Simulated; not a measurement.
## Two runs on BN

System: BN (Fm-3m, 2 atoms in the cell).
Method of the first run: DFT, PBE, plane waves, PAW, no spin polarisation.

The structure was built on a prototype by a generator. The geometry comes from this level: r2SCAN (a point of a series of strains). Text and figures count atoms from 1; the logs count them from 0 in places.

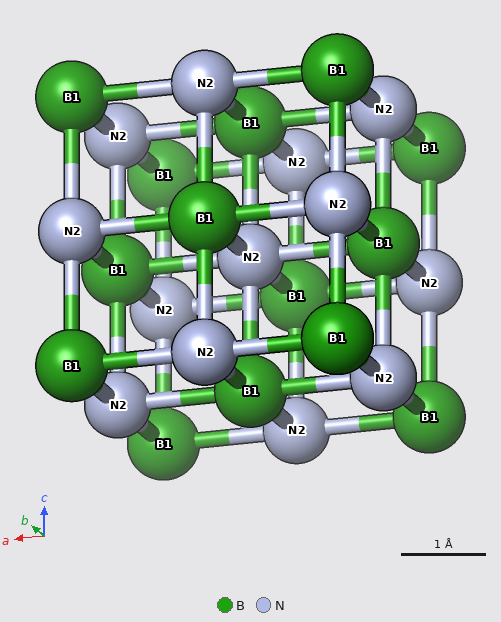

**Figure 1.** The structure (ball-and-stick view of the cell 4 times as large as that of the calculation, set on its symmetry axes, seen at an oblique angle; atoms are numbered from 1 in the order of the input). Near neighbours in the crystal (not all of them lie inside the picture): B has 6 N at 1.68 Å; N has 6 B at 1.68 Å.

## Input file, the first run
```yaml
crystal:
  lattice:
    - [0.0, 1.6759929025, 1.6759929025]
    - [1.6759929025, 0.0, 1.6759929025]
    - [1.6759929025, 1.6759929025, 0.0]
  atoms:
    - { symbol: B, position: [0.0, 0.0, 0.0] }
    - { symbol: "N", position: [0.5, 0.5, 0.5] }
kpoints:
  mp_grid: { grid: [12, 12, 12] }
  band_path:
    path:
      - [0.0, 0.0, 0.0]
      - [0.5, 0.0, 0.5]
      - [0.625, 0.25, 0.625]
      - [0.375, 0.375, 0.75]
      - [0.5, 0.5, 0.5]
      - [0.5, 0.25, 0.75]
      - [0.0, 0.165365, -0.165365]
      - [0.0, 0.5, 0.5]
    npoints: 1
hamiltonian:
  xc: pbe
scf:
  occupations: { method: fermi_dirac, width: 0.02 }
  n_extra_bands: 4
output:
  forces: true
  stress: true
  eigenvalues: true
```

Launched with:
```bash
dft run input.yaml --threads 2 --pin off --max-ram 2211MiB --backend cpu --events-out ev --progress --plain --runs-dir out
```

Hardware: 2 threads of an x86-64 CPU, shared host.

## Output, shortened to warnings, some set-up lines, iterations and results (the first run)
```
Basis set: ecut = 420 eV, 169 PW (Γ), exchange–correlation on 32×32×32 points (8 copies of the dense FFT grid, shifted against one another)
Symmetry: 48 space group operations
k-points: 72 of 1728
Initial density: superposition of atomic densities (neutral atoms: chi_scale 0, normalization atom), corrected by the library's trained network
[...]
SCF iter   1: F=—  HF=-538.534054 eV  |F-HF|=—  |Δ(HF+E_count)|=         —  Δρ=1.93e-2  dr2=2.68e-2  ethr=1.77e-3  ⟨swp⟩=4.7  Hψ=3736  notcnv=0
SCF iter   2: F=—  HF=-538.527830 eV  |F-HF|=—  |Δ(HF+E_count)|=   6.22e-3  Δρ=4.72e-3  dr2=1.16e-3  ethr=3.35e-4  ⟨swp⟩=2.2  Hψ=1479  notcnv=0
SCF iter   3: F=—  HF=-538.527655 eV  |F-HF|=—  |Δ(HF+E_count)|=   1.74e-4  Δρ=1.52e-3  dr2=5.79e-5  ethr=1.45e-5  ⟨swp⟩=2.5  Hψ=1087  notcnv=0
SCF iter   4: F=—  HF=-538.527839 eV  |F-HF|=—  |Δ(HF+E_count)|=   1.83e-4  Δρ=1.11e-4  dr2=3.67e-7  ethr=7.24e-7  ⟨swp⟩=2.1  Hψ=857  notcnv=0
SCF iter   5: F=-538.527836 eV  HF=-538.527836 eV  |F-HF|=2.65e-9  |Δ(HF+E_count)|=   2.89e-6  Δρ=7.28e-6  dr2=1.16e-9  ethr=4.58e-9  ⟨swp⟩=2.2  Hψ=854  notcnv=0
SCF iter   6: F=-538.527836 eV  HF=-538.527836 eV  |F-HF|=5.04e-11  |Δ(HF+E_count)|=   2.88e-9  Δρ=8.73e-7  dr2=1.82e-11  ethr=1.45e-11  ⟨swp⟩=1.7  Hψ=1724  notcnv=0
SCF 1 converged in 6 iterations: F = -538.527836 eV  dr2 = 1.82e-11
NSCF: frozen V_eff on 8 k-points
SCF converged after 6 iterations
Free energy (F): -538.527836 eV
Harris-Foulkes:  -538.527836 eV  (|F-HF|=5.04e-11)
Internal energy: -538.527836 eV  (E = F + TS)
E sigma→0 (E₀):  -538.527836 eV
Fermi energy:    18.131923 eV
--- Per-component energies (eV) ---
  E_band       = 59.980955
  E_kinetic    = 191.620898
  E_local      = -113.224774  (includes V_loc(G=0)·N_el)
  E_nonlocal   = 56.701834
  E_hartree    = 33.022132
  E_xc         = -95.076744
  E_vxc        = -118.571990  (∫ρ·V_xc dr)
  E_paw        = -206.520915  (= ΣΔE_a)
  E_vpaw       = -22.589390  (= ΣTr[D̂ρ^β])
  E_aug_tail   = 0.000110  (compensation charges beyond the density's cutoff)
  E_ewald      = -405.050376
  E_smearing   = -0.000000  (= −TS)
  E_closure    = -0.000000  (closes the sum)
  Σ components = -538.527836   (vs F -538.527836, Δ=0.00e0)
--- Forces (eV/Å), atoms counted from 1 ---
  atom   1  B     -0.00000000     0.00000000    -0.00000000
  atom   2  N      0.00000000    -0.00000000    -0.00000000
  max |Σ_I F_I| component: 1.08e-29 eV/Å
--- Stress (GPa, compression-positive) ---
       64.948443      -0.000000       0.000000
        0.000000      64.948443      -0.000000
       -0.000000       0.000000      64.948443
  P = ⅓ Tr σ = 64.9484 GPa (649.484 kbar)
```

The input of the second run differs as follows (lines with − go, lines with + come):
```diff
-    - [0.0, 1.6759929025, 1.6759929025]
-    - [1.6759929025, 0.0, 1.6759929025]
-    - [1.6759929025, 1.6759929025, 0.0]
+    - [-0.0232776792, 1.7225482609, 1.7225482609]
+    - [1.7225482609, -0.0232776792, 1.7225482609]
+    - [1.7225482609, 1.7225482609, -0.0232776792]
```

What does this change do to the results?

With the same functional and potentials, the second run lies 109.9 meV per atom lower. The gap on the mesh goes from 2.17 to 1.23 eV. The pressure goes from 64.95 to 12.32 GPa. The volume per atom goes from 4.71 to 5.21 Å³. The number of SCF iterations is the same. The irreducible k-points go from 72 to 189. The plane waves at Γ go from 169 to 181.

## Output, shortened to warnings, some set-up lines, iterations and results (the second run)
```
Basis set: ecut = 420 eV, 181 PW (Γ), exchange–correlation on 36×36×36 points (8 copies of the dense FFT grid, shifted against one another)
Symmetry: 12 space group operations
k-points: 189 of 1728
Initial density: superposition of atomic densities (neutral atoms: chi_scale 0, normalization atom), corrected by the library's trained network
[...]
SCF iter   1: F=—  HF=-538.751149 eV  |F-HF|=—  |Δ(HF+E_count)|=         —  Δρ=1.43e-2  dr2=1.70e-2  ethr=1.77e-3  ⟨swp⟩=4.7  Hψ=9782  notcnv=0
SCF iter   2: F=—  HF=-538.747849 eV  |F-HF|=—  |Δ(HF+E_count)|=   3.30e-3  Δρ=5.30e-3  dr2=2.35e-3  ethr=2.12e-4  ⟨swp⟩=2.0  Hψ=3581  notcnv=0
SCF iter   3: F=—  HF=-538.747539 eV  |F-HF|=—  |Δ(HF+E_count)|=   3.10e-4  Δρ=5.75e-4  dr2=1.38e-5  ethr=2.93e-5  ⟨swp⟩=2.8  Hψ=2765  notcnv=0
SCF iter   4: F=—  HF=-538.747554 eV  |F-HF|=—  |Δ(HF+E_count)|=   1.44e-5  Δρ=5.82e-5  dr2=2.47e-7  ethr=1.73e-7  ⟨swp⟩=2.4  Hψ=2223  notcnv=0
SCF iter   5: F=-538.747554 eV  HF=-538.747554 eV  |F-HF|=1.81e-10  |Δ(HF+E_count)|=   4.37e-8  Δρ=5.85e-6  dr2=1.92e-9  ethr=3.09e-9  ⟨swp⟩=1.5  Hψ=1709  notcnv=0
SCF iter   6: F=-538.747554 eV  HF=-538.747554 eV  |F-HF|=2.16e-12  |Δ(HF+E_count)|=  8.09e-10  Δρ=2.85e-7  dr2=2.86e-12  ethr=2.40e-11  ⟨swp⟩=1.2  Hψ=4536  notcnv=0
SCF 1 converged in 6 iterations: F = -538.747554 eV  dr2 = 2.86e-12
NSCF: frozen V_eff on 8 k-points
SCF converged after 6 iterations
Free energy (F): -538.747554 eV
Harris-Foulkes:  -538.747554 eV  (|F-HF|=2.16e-12)
Internal energy: -538.747554 eV  (E = F + TS)
E sigma→0 (E₀):  -538.747554 eV
Fermi energy:    15.757880 eV
--- Per-component energies (eV) ---
  E_band       = 49.064909
  E_kinetic    = 184.805498
  E_local      = -124.034049  (includes V_loc(G=0)·N_el)
  E_nonlocal   = 56.004782
  E_hartree    = 35.284886
  E_xc         = -93.394917
  E_vxc        = -116.351361  (∫ρ·V_xc dr)
  E_paw        = -205.928969  (= ΣΔE_a)
  E_vpaw       = -21.929815  (= ΣTr[D̂ρ^β])
  E_aug_tail   = 0.000094  (compensation charges beyond the density's cutoff)
  E_ewald      = -391.484878
  E_smearing   = -0.000000  (= −TS)
  E_closure    = -0.000000  (closes the sum)
  Σ components = -538.747554   (vs F -538.747554, Δ=0.00e0)
--- Forces (eV/Å), atoms counted from 1 ---
  atom   1  B      0.00000000     0.00000000    -0.00000000
  atom   2  N     -0.00000000    -0.00000000    -0.00000000
  max |Σ_I F_I| component: 1.58e-30 eV/Å
--- Stress (GPa, compression-positive) ---
       12.319267       8.675331       8.675331
        8.675331      12.319267       8.675331
        8.675331       8.675331      12.319267
  P = ⅓ Tr σ = 12.3193 GPa (123.193 kbar)
```

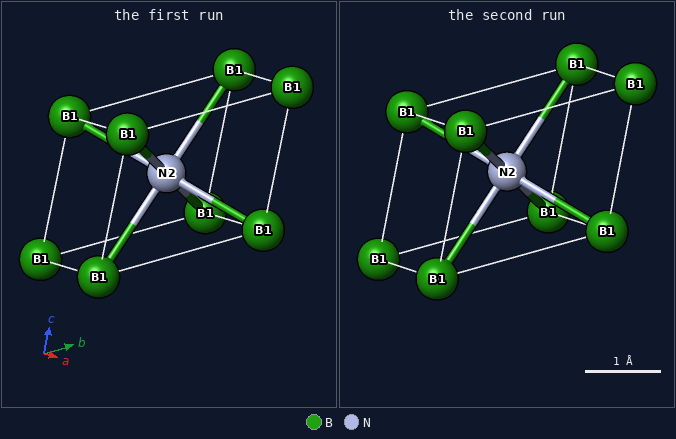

**Figure 2.** The two input geometries at one scale (ball-and-stick view of the cell of the calculation, seen slightly off an axis). No atom moves by more than 0.005 Å relative to the cell. The volume changes by +10.8 %, with a = b = c 2.370 → 2.436 Å (+2.8 %), α 60.0° → 60.9°, β 60.0° → 60.9°, γ 60.0° → 60.9°. Among the contacts that change: B1–N2 1.676 → 1.734 Å.

## The two runs side by side

| quantity | the first run | the second run |
| --- | --- | --- |
| outcome | converged | converged |
| free energy per atom (eV) | −269.2639 | −269.3738 |
| gap on the mesh (eV) | 2.17 | 1.23 |
| pressure (GPa) | 64.95 | 12.32 |
| volume per atom (Å³) | 4.71 | 5.21 |
| largest force (eV/Å) | 0.000 | 0.000 |
| SCF iterations | 6 | 6 |
| irreducible k-points | 72 | 189 |
| plane waves at Γ | 169 | 181 |
| wall time (shared host) | 2 s | 5 s |

For the first run: The cell is under a pressure of 65 GPa at this level, so it is not at its volume of zero pressure. For the second run: The cell is under a pressure of 12.3 GPa at this level, so it is not at its volume of zero pressure.
